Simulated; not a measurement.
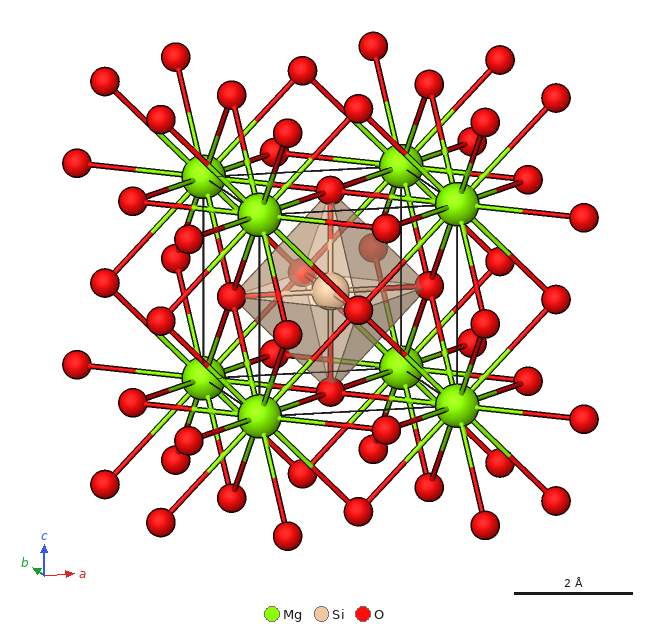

An orthographic polyhedral view of the structure, slightly off an axis. Atoms at the boundary of the conventional unit cell (the box) are drawn once for each face, edge or corner they touch. A few atoms beyond the faces are included.

MgSiO₃, cubic perovskite, space group Pm-3m (No. 221), a = 3.496 Å, b = 3.496 Å, c = 3.496 Å, α = 90.00°, β = 90.00°, γ = 90.00°. The structure was taken from a structure type filled with these elements by a generator (whether the compound takes this form wasn't checked). Earlier steps of the study may have refined or changed the cell and positions. An electronic-structure calculation with the program was run on it.

This one geometry was computed with an electronic-structure code (DFT, plane waves, PAW) at three levels of theory: PBE, r2SCAN and HSE06. It was relaxed beforehand with r2SCAN.

### Which level gives the highest pressure at this volume, and what does that say about its equilibrium volume?

Highest: PBE (7.1 GPa), which points to the largest equilibrium volume. Lowest, with the smallest volume: HSE06 (-1.4 GPa). Levels within 0.5 GPa of each other can't be told apart.

### How does the band gap change with the level of theory?

PBE: a gap of 2.68 eV, indirect; r2SCAN: a gap of 3.55 eV, indirect; HSE06: a gap of 4.35 eV, indirect.

### Collect the results in a table.

| level | cutoff (eV) | k-mesh of the run's cell | gap (eV) | pressure (GPa) |
| --- | --- | --- | --- | --- |
| PBE | 420 | 8×8×8 | 2.68 | 7.1 |
| r2SCAN | 500 | 8×8×8 | 3.55 | 0.0 |
| HSE06 | 420 | 4×4×4 | 4.35 | -1.4 |

Gaps are taken on the k-mesh, the band path or extra points of each run.

Wall times with 5 atoms in the input: PBE single point, 1.6 s; r2SCAN single point, 3.6 s; HSE06 single point, 18 s. They ran on 2 threads (processor not recorded). Launch command: `dft run input.yaml --threads 2 --pin off --max-ram 2211MiB --backend cpu --events-out ev --progress --plain --runs-dir out`. The times give a sense of scale, and aren't a controlled comparison. The program was a development build.
